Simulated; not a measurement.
# Geometry relaxation, with input and output: Cu

The run: geometry relaxation of Cu (Pm-3m, 1 atom in the cell). Method and program: DFT, PBE, PAW with the program's default frozen-core files, scalar-relativistic, no spin polarisation.

The structure was built on a prototype by a generator; it need not be a known phase. Its volume is 0.49 times that of the source entry. It belongs to a series of runs on one base structure; here: sc relaxed under pressure, PAW files.

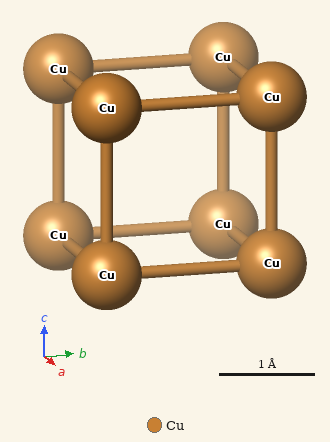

Figure 1. The starting structure (ball-and-stick view of the cell of the calculation, seen slightly off an axis). Near neighbours in the crystal (not all of them lie inside the picture): Cu has 6 Cu at 1.81 Å.

Summary:

| quantity | value |
| --- | --- |
| outcome | converged |
| space group (tolerance 0.01 Å) | Pm-3m (221) |
| electrons treated | 19 |
| free energy | −6617.9948 eV |
| Fermi energy | 36.599 eV |
| pressure | 599.78 GPa |
| final volume | 6.17 Å³ |
| largest force (length of the vector) at the end | under 0.001 eV/Å |
| final cell | a = 1.834 Å, b = 1.834 Å, c = 1.834 Å, α = 90.00°, β = 90.00°, γ = 90.00° |
| hardware | 1 thread of AMD EPYC (Zen 3), 32 GiB of memory available, shared host |
| wall time | 12 s |
| peak memory | 0.36 GiB |

Notes:

The cell was relaxed to the target pressure of the input; what is minimised is then the enthalpy E + pV.

Input file:
```yaml
crystal:
  lattice:
    - [1.8084025872, 0.0, 0.0]
    - [0.0, 1.8084025872, 0.0]
    - [0.0, 0.0, 1.8084025872]
  atoms:
    - { symbol: Cu, position: [0.0, 0.0, 0.0] }
kpoints:
  mp_grid: { grid: [21, 21, 21] }
scf:
  occupations: { method: fermi_dirac, width: 0.08 }
hamiltonian:
  xc: pbe
  pseudopotentials: { kind: paw }
output:
  forces: true
  stress: true
  eigenvalues: true
  write_density: true
  write_potential: true
  elf: true
  volumetric_format: npy
relax:
  f_tol: 0.005
  max_steps: 40
  cell: { p_target: 600.0, stress_tol: 0.3 }
```

Launched with:
```bash
dft run input.yaml --threads 1 --pin off --max-ram 3584MiB --backend cpu --events-out ev --progress --plain --runs-dir out
```

Output:
```
Engine: dft, x86_64-unknown-linux-gnu
Pseudopotentials: kind: paw
Pseudopotential: Cu, paw, valence charge 19, recommended cutoff 420 eV (normal), Cu.paw
Functional definition: PBE
  parameter kappa = 0.804
  parameter beta = 0.06672455060314922
  exchange = pbe_x(kappa = kappa, mu = beta*pi^2/3)
  correlation = pbe_c(beta = beta)
Crystal: 1 atoms, lattice volume = 5.914 Å³
Basis set: ecut = 420 eV, 123 PW (Γ), exchange–correlation on 30×30×30 points (8 copies of the dense FFT grid, shifted against one another)
Bands: 14, of which v1, the nominal top of the filled ones, is band 10 counted from 1 (9 counted from 0)
Symmetry: 48 space group operations
Space group: Pm-3m (ITA 221), of the structure as read, at distance tolerance 1.8e-5 Å
k-points: 286 of 9261
Non-local potential: Cu, projectors of the file, l = 0: 3, l = 1: 2, l = 2: 3, l = 3: 1
PAW form: soft (Blöchl's): semilocal exchange-correlation on the pseudo side does not see the compensation charge
PAW one-centre angular grid: Cu, 590 points (default); XC on 64 Gauss nodes
Initial density: superposition of atomic densities (neutral atoms: chi_scale 0, normalization atom), corrected by the library's trained network
Initial wavefunctions: pseudopotential atomic-orbital guess
Functional: x = pbe(κ = 0.804, μ = 0.2195149727645171), c = pbe(β = 0.06672455060314922)
SCF iter   1: F=—  HF=-6617.000335 eV  |F-HF|=—  |Δ(HF+E_count)|=         —  Δρ=6.88e-2  dr2=1.49e-1  ethr=1.77e-3  ⟨swp⟩=5.4  Hψ=22549  notcnv=0
preconditioner: auto → none  [metal: Δε(μ)=0.081 eV  Ē_g=28.797 eV  σ=0.080 eV  W_gap=0.25  n_scr=0 (ndim 8)  ℏωp=50.6 eV  f_vac=0.000  D(μ)=0.14/eV (n_scr^D=0)]
SCF iter   2: F=—  HF=-6616.976168 eV  |F-HF|=—  |Δ(HF+E_count)|=   2.42e-2  Δρ=3.43e-2  dr2=2.75e-2  ethr=7.84e-4  ⟨swp⟩=3.1  Hψ=9485  notcnv=0  defer=96
SCF iter   3: F=—  HF=-6616.958813 eV  |F-HF|=—  |Δ(HF+E_count)|=   1.74e-2  Δρ=8.80e-3  dr2=2.93e-3  ethr=1.45e-4  ⟨swp⟩=3.2  Hψ=7853  notcnv=0  defer=95
SCF iter   4: F=—  HF=-6616.959548 eV  |F-HF|=—  |Δ(HF+E_count)|=   7.35e-4  Δρ=6.64e-4  dr2=9.66e-6  ethr=1.54e-5  ⟨swp⟩=1.1  Hψ=4307  notcnv=0  defer=95
SCF iter   5: F=—  HF=-6616.959563 eV  |F-HF|=—  |Δ(HF+E_count)|=   1.52e-5  Δρ=2.21e-4  dr2=1.04e-6  ethr=5.08e-8  ⟨swp⟩=2.5  Hψ=7085  notcnv=0  defer=95
SCF iter   6: F=-6616.959563 eV  HF=-6616.959563 eV  |F-HF|=4.06e-8  |Δ(HF+E_count)|=   4.67e-7  Δρ=1.92e-5  dr2=6.39e-9  ethr=5.26e-10  ⟨swp⟩=9.8  Hψ=30636  notcnv=0
SCF 1 converged in 6 iterations: F = -6616.959563 eV  dr2 = 6.39e-9
  greatest PAW one-centre occupation: 1.000 electrons in one spin orbital (limit 2), on the Cu atom at site 0 (counted from 0), in its partial waves of l = 1
relax step   1: F+E_penalty+E_count = -6616.95956327 eV  Δ(F+E_penalty+E_count) = +0.000e0 eV  max|allowed force component| = 0.000e0 eV/Å  Δτ_max = 0.0000 Å  P = +694.986 GPa  Ω = 5.914 Å³  (6 SCF iters, dr2 threshold 1.00e-7 eV, accepted)
Crystal: 1 atoms, lattice volume = 6.227 Å³
Initial density: handed on by an earlier stage of this run
Initial wavefunctions: those handed on with the density
iter 1 solved again at ethr=1.88e-5 eV; its pass at ethr=3.10e-3 eV (dr2=3.58e-3 eV) is discarded
SCF iter   1: F=—  HF=-6618.197414 eV  |F-HF|=—  |Δ(HF+E_count)|=         —  Δρ=1.44e-2  dr2=3.53e-3  ethr=1.88e-5  ⟨swp⟩=1.3  Hψ=27377  notcnv=0
preconditioner: auto → none  [metal: Δε(μ)=0.042 eV  Ē_g=27.469 eV  σ=0.080 eV  W_gap=0.13  n_scr=0 (ndim 8)  ℏωp=49.4 eV  f_vac=0.000  D(μ)=0.18/eV (n_scr^D=0)]
SCF iter   2: F=—  HF=-6618.198307 eV  |F-HF|=—  |Δ(HF+E_count)|=   8.93e-4  Δρ=5.46e-3  dr2=1.25e-3  ethr=1.86e-5  ⟨swp⟩=2.0  Hψ=7689  notcnv=0
SCF iter   3: F=—  HF=-6618.198152 eV  |F-HF|=—  |Δ(HF+E_count)|=   1.55e-4  Δρ=4.01e-3  dr2=2.54e-4  ethr=6.58e-6  ⟨swp⟩=2.3  Hψ=7073  notcnv=0
SCF iter   4: F=—  HF=-6618.198738 eV  |F-HF|=—  |Δ(HF+E_count)|=   5.86e-4  Δρ=5.84e-4  dr2=5.91e-6  ethr=1.34e-6  ⟨swp⟩=2.0  Hψ=5608  notcnv=0
SCF iter   5: F=—  HF=-6618.198734 eV  |F-HF|=—  |Δ(HF+E_count)|=   3.88e-6  Δρ=7.85e-5  dr2=1.14e-7  ethr=3.11e-8  ⟨swp⟩=2.0  Hψ=6752  notcnv=0
SCF iter   6: F=-6618.198734 eV  HF=-6618.198734 eV  |F-HF|=5.73e-10  |Δ(HF+E_count)|=   1.01e-7  Δρ=8.35e-6  dr2=1.27e-9  ethr=5.26e-10  ⟨swp⟩=8.9  Hψ=27860  notcnv=0
SCF 2 converged in 6 iterations: F = -6618.198734 eV  dr2 = 1.27e-9
  greatest PAW one-centre occupation: 1.000 electrons in one spin orbital (limit 2), on the Cu atom at site 0 (counted from 0), in its partial waves of l = 0
relax step   2: F+E_penalty+E_count = -6618.19873426 eV  Δ(F+E_penalty+E_count) = -1.239e0 eV  max|allowed force component| = 0.000e0 eV/Å  Δτ_max = 0.0000 Å  P = +581.354 GPa  Ω = 6.227 Å³  energy of the carried Pulay correction = -1.718e-3 eV  (6 SCF iters, dr2 threshold 1.00e-7 eV, accepted)
Crystal: 1 atoms, lattice volume = 6.173 Å³
iter 1 solved again at ethr=3.58e-7 eV; its pass at ethr=3.10e-3 eV (dr2=6.80e-5 eV) is discarded
SCF iter   1: F=—  HF=-6618.001830 eV  |F-HF|=—  |Δ(HF+E_count)|=         —  Δρ=2.10e-3  dr2=6.90e-5  ethr=3.58e-7  ⟨swp⟩=2.2  Hψ=26656  notcnv=0
preconditioner: auto → none  [metal: Δε(μ)=0.047 eV  Ē_g=27.649 eV  σ=0.080 eV  W_gap=0.15  n_scr=0 (ndim 8)  ℏωp=49.6 eV  f_vac=0.000  D(μ)=0.17/eV (n_scr^D=0)]
SCF iter   2: F=—  HF=-6618.001855 eV  |F-HF|=—  |Δ(HF+E_count)|=   2.42e-5  Δρ=8.08e-4  dr2=2.71e-5  ethr=3.58e-7  ⟨swp⟩=2.0  Hψ=6755  notcnv=0
SCF iter   3: F=—  HF=-6618.001857 eV  |F-HF|=—  |Δ(HF+E_count)|=   2.76e-6  Δρ=6.48e-4  dr2=6.54e-6  ethr=1.43e-7  ⟨swp⟩=2.3  Hψ=6116  notcnv=0
SCF iter   4: F=—  HF=-6618.001872 eV  |F-HF|=—  |Δ(HF+E_count)|=   1.45e-5  Δρ=1.09e-4  dr2=1.80e-7  ethr=3.44e-8  ⟨swp⟩=2.0  Hψ=5616  notcnv=0
SCF iter   5: F=-6618.001872 eV  HF=-6618.001872 eV  |F-HF|=8.82e-9  |Δ(HF+E_count)|=   4.41e-7  Δρ=1.81e-5  dr2=5.26e-9  ethr=5.26e-10  ⟨swp⟩=9.1  Hψ=29147  notcnv=0
SCF 3 converged in 5 iterations: F = -6618.001872 eV  dr2 = 5.26e-9
relax step   3: F+E_penalty+E_count = -6618.00187229 eV  Δ(F+E_penalty+E_count) = +1.969e-1 eV  max|allowed force component| = 0.000e0 eV/Å  Δτ_max = 0.0000 Å  P = +599.252 GPa  Ω = 6.173 Å³  energy of the carried Pulay correction = -1.430e-3 eV  (5 SCF iters, dr2 threshold 1.00e-7 eV, accepted)
Crystal: 1 atoms, lattice volume = 6.171 Å³
iter 1 solved again at ethr=9.51e-10 eV; its pass at ethr=3.10e-3 eV (dr2=1.81e-7 eV) is discarded
SCF iter   1: F=—  HF=-6617.993589 eV  |F-HF|=—  |Δ(HF+E_count)|=         —  Δρ=1.08e-4  dr2=1.83e-7  ethr=9.51e-10  ⟨swp⟩=2.1  Hψ=25831  notcnv=0
preconditioner: auto → none  [metal: Δε(μ)=0.047 eV  Ē_g=27.655 eV  σ=0.080 eV  W_gap=0.15  n_scr=0 (ndim 8)  ℏωp=49.6 eV  f_vac=0.000  D(μ)=0.17/eV (n_scr^D=0)]
SCF iter   2: F=—  HF=-6617.993591 eV  |F-HF|=—  |Δ(HF+E_count)|=   2.54e-6  Δρ=3.46e-5  dr2=5.02e-8  ethr=5.26e-10  ⟨swp⟩=5.9  Hψ=24211  notcnv=0
SCF iter   3: F=-6617.993591 eV  HF=-6617.993591 eV  |F-HF|=2.29e-8  |Δ(HF+E_count)|=   1.97e-8  Δρ=3.81e-5  dr2=2.60e-8  ethr=2.64e-10  ⟨swp⟩=8.4  Hψ=27416  notcnv=0
SCF 4 converged in 3 iterations: F = -6617.993591 eV  dr2 = 2.60e-8
relax step   4: F+E_penalty+E_count = -6617.99359138 eV  Δ(F+E_penalty+E_count) = +8.281e-3 eV  max|allowed force component| = 0.000e0 eV/Å  Δτ_max = 0.0000 Å  P = +600.008 GPa  Ω = 6.171 Å³  energy of the carried Pulay correction = -1.418e-3 eV  (3 SCF iters, dr2 threshold 1.00e-7 eV, accepted)
Initial wavefunctions: pseudopotential atomic-orbital guess (no wavefunctions were taken with the density)
iter 1 solved again at ethr=1.29e-8 eV; its pass at ethr=3.10e-3 eV (dr2=2.45e-6 eV) is discarded
SCF iter   1: F=—  HF=-6617.994751 eV  |F-HF|=—  |Δ(HF+E_count)|=         —  Δρ=1.13e-3  dr2=2.20e-6  ethr=1.29e-8  ⟨swp⟩=3.9  Hψ=35009  notcnv=0
preconditioner: auto → none  [metal: Δε(μ)=0.047 eV  Ē_g=27.653 eV  σ=0.080 eV  W_gap=0.15  n_scr=0 (ndim 8)  ℏωp=49.6 eV  f_vac=0.000  D(μ)=0.17/eV (n_scr^D=0)]
SCF iter   2: F=—  HF=-6617.994802 eV  |F-HF|=—  |Δ(HF+E_count)|=   5.11e-5  Δρ=5.98e-4  dr2=1.77e-6  ethr=1.16e-8  ⟨swp⟩=2.2  Hψ=5734  notcnv=0
SCF iter   3: F=—  HF=-6617.994819 eV  |F-HF|=—  |Δ(HF+E_count)|=   1.77e-5  Δρ=2.35e-4  dr2=1.20e-6  ethr=9.33e-9  ⟨swp⟩=2.3  Hψ=6220  notcnv=0
SCF iter   4: F=—  HF=-6617.994819 eV  |F-HF|=—  |Δ(HF+E_count)|=   6.29e-8  Δρ=6.20e-6  dr2=5.32e-10  ethr=6.29e-9  ⟨swp⟩=2.3  Hψ=5826  notcnv=0
SCF iter   5: F=-6617.994819 eV  HF=-6617.994819 eV  |F-HF|=2.13e-10  |Δ(HF+E_count)|=   1.84e-9  Δρ=2.35e-6  dr2=3.09e-11  ethr=1.89e-12  ⟨swp⟩=7.6  Hψ=21953  notcnv=0
SCF 5 converged in 5 iterations: F = -6617.994819 eV  dr2 = 3.09e-11
relax step   5: F+E_penalty+E_count = -6617.99481949 eV  Δ(F+E_penalty+E_count) = -1.228e-3 eV  max|allowed force component| = 0.000e0 eV/Å  Δτ_max = 0.0000 Å  P = +599.782 GPa  Ω = 6.171 Å³  stress off target by 2.18e-1 GPa  SCF on the basis re-selected at this cell (its energy is not comparable with the rows above)  (5 SCF iters)
```

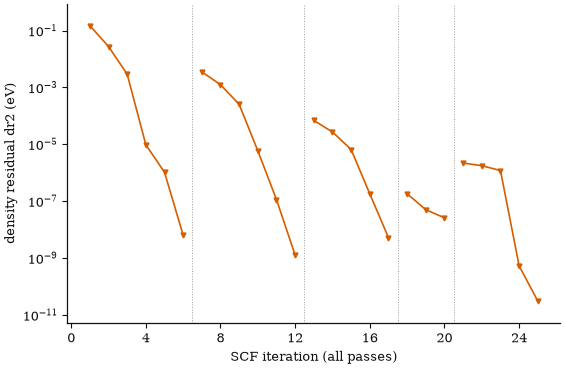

Figure 2. Convergence of the self-consistent field: density residual dr2 against the SCF iteration. The dotted lines part the SCF passes of the relaxation: geometry steps, rejected trials and re-solves on a re-selected basis. The 5 passes take 3 to 6 iterations each, 25 in all.

```
basis re-selected at this cell: Δ(F+E_penalty+E_count) = -1.228e-3 eV, ΔP = -0.226 GPa vs the last step (what re-selecting the basis moved, of the pressure what is left beyond the Pulay correction that the steps carried, after the strain that the cell walked since its last selection, with what the two solves' SCF thresholds leave and, on support functions, any second-order correction that the steps lacked; it is no measure of the basis error at this ecutwfc). This SCF's stress stands 2.18e-1 GPa from its target on what of the cell is left free (relax.cell.stress_tol is 3.00e-1 GPa) and its largest allowed force component is 0.00e0 eV/Å (relax.f_tol is 5.00e-3 eV/Å): within both
SCF converged after 5 iterations
Free energy (F): -6617.994819 eV
Harris-Foulkes:  -6617.994819 eV  (|F-HF|=2.13e-10)
Internal energy: -6617.991246 eV  (E = F + TS)
E sigma→0 (E₀):  -6617.993033 eV
Entropy (-TS):   -0.003574 eV (-3.574 meV/atom)
Fermi energy:    36.599193 eV
--- Per-component energies (eV) ---
  E_band       = -37.250153
  E_kinetic    = 316.569953
  E_local      = -2941.991969  (includes V_loc(G=0)·N_el)
  E_nonlocal   = 412.379489
  E_hartree    = 1384.520934
  E_xc         = -95.635602
  E_vxc        = -123.894800  (∫ρ·V_xc dr)
  E_paw        = -1673.269553  (= ΣΔE_a)
  E_vpaw       = -469.354877  (= ΣTr[D̂ρ^β])
  E_aug_tail   = 0.000283  (compensation charges beyond the density's cutoff)
  E_ewald      = -4020.564781
  E_smearing   = -0.003574  (= −TS)
  E_closure    = 0.000000  (closes the sum)
  Σ components = -6617.994819   (vs F -6617.994819, Δ=0.00e0)
--- Forces (eV/Å), atoms counted from 1 ---
  atom   1  Cu    -0.00000000    -0.00000000     0.00000000
  max |Σ_I F_I| component: 1.03e-32 eV/Å
--- Stress (GPa, compression-positive) ---
      599.781533       0.000000      -0.000000
        0.000000     599.781533      -0.000000
       -0.000000      -0.000000     599.781533
  P = ⅓ Tr σ = 599.7815 GPa (5997.815 kbar)
--- Band table (eV; the first three rows and the last of 286) ---
  k-point 0: bands = ["-78.8445", "-35.2613", "-35.2613", "-35.2613", "21.2774", "26.4697", "26.4697", "34.5312", "34.5312", "34.5312", "64.1698", "64.1698", "64.1698", "70.0930"]
  k-point 1: bands = ["-78.8382", "-35.3010", "-35.2579", "-35.2579", "21.3906", "26.4925", "26.5513", "34.4618", "34.4618", "34.5367", "62.8360", "64.3281", "64.3281", "70.0354"]
  k-point 2: bands = ["-78.8195", "-35.4165", "-35.2482", "-35.2482", "21.7232", "26.5593", "26.7931", "34.2622", "34.2622", "34.5528", "60.2280", "64.7955", "64.7955", "69.8641"]
  k-point 285: bands = ["-78.0220", "-36.4951", "-36.4934", "-36.4934", "26.8496", "26.9037", "26.9037", "36.3943", "36.3943", "50.4021", "54.7210", "55.4320", "55.4320", "60.7476"]
--- Relaxed structure (4 steps of the walk, 4 accepted, 1 SCFs on fresh bases) ---
  F+E_penalty+E_count = -6617.99481949 eV   max|allowed force component| = 0.000e0 eV/Å   (the final SCF, on the basis selected at the relaxed cell)
  cell:  # Å, volume = 6.1708 Å³
    - [1.8342005285487366, 1.2674023357985793e-33, -4.503867422030567e-34]
    - [1.2674023357985793e-33, 1.8342005285487366, 6.419766481290786e-35]
    - [-4.503867422030567e-34, 6.419766481290786e-35, 1.8342005285487366]
  atoms:
    - { symbol: Cu, position: [0.0, 0.0, 0.0] }
```

Trajectory as extended XYZ (Å, eV, eV/Å), 5 frames, from step=1 to step=5:
```
1
Lattice="1.8084 0.0000 0.0000 0.0000 1.8084 0.0000 0.0000 0.0000 1.8084" Properties=species:S:1:pos:R:3:forces:R:3 step=1 energy=-6616.95956 pressure_GPa=694.99
Cu    0.0000    0.0000    0.0000    0.0000   0.0000   0.0000
1
Lattice="1.8397 0.0000 0.0000 0.0000 1.8397 0.0000 0.0000 0.0000 1.8397" Properties=species:S:1:pos:R:3:forces:R:3 step=2 energy=-6618.19873 pressure_GPa=581.35
Cu    0.0000    0.0000    0.0000    0.0000   0.0000   0.0000
1
Lattice="1.8344 0.0000 0.0000 0.0000 1.8344 0.0000 0.0000 0.0000 1.8344" Properties=species:S:1:pos:R:3:forces:R:3 step=3 energy=-6618.00187 pressure_GPa=599.25
Cu    0.0000    0.0000    0.0000    0.0000   0.0000   0.0000
1
Lattice="1.8342 0.0000 0.0000 0.0000 1.8342 0.0000 0.0000 0.0000 1.8342" Properties=species:S:1:pos:R:3:forces:R:3 step=4 energy=-6617.99359 pressure_GPa=600.01
Cu    0.0000    0.0000    0.0000    0.0000   0.0000   0.0000
1
Lattice="1.8342 0.0000 0.0000 0.0000 1.8342 0.0000 0.0000 0.0000 1.8342" Properties=species:S:1:pos:R:3:forces:R:3 step=5 energy=-6617.99482 pressure_GPa=599.78
Cu    0.0000    0.0000    0.0000    0.0000   0.0000   0.0000
```

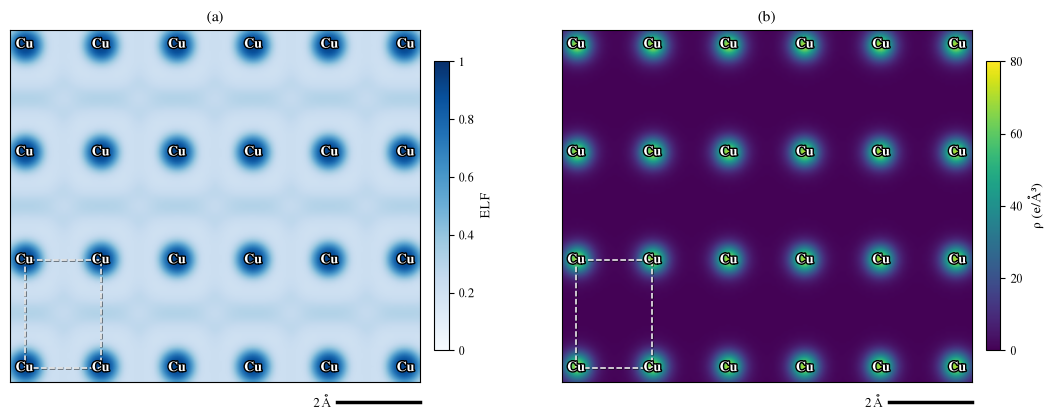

Figure 3. (a) electron localisation function; (b) valence electron density on the (101) plane of the conventional cell. Atoms in the plane: Cu. Cu–Cu (1.83 Å): ρ is about 1.1 e/Å³ halfway; the ELF is about 0.20 at the midpoint; no shared electron pair. Away from the nuclei the density in this plane falls to 0.34 e/Å³ at its lowest. The strong features right at Cu lie inside the PAW spheres (semicore, d or f shells) and say nothing about bonding. In a PAW calculation such maps are meaningful between the atoms, not at the nuclei.
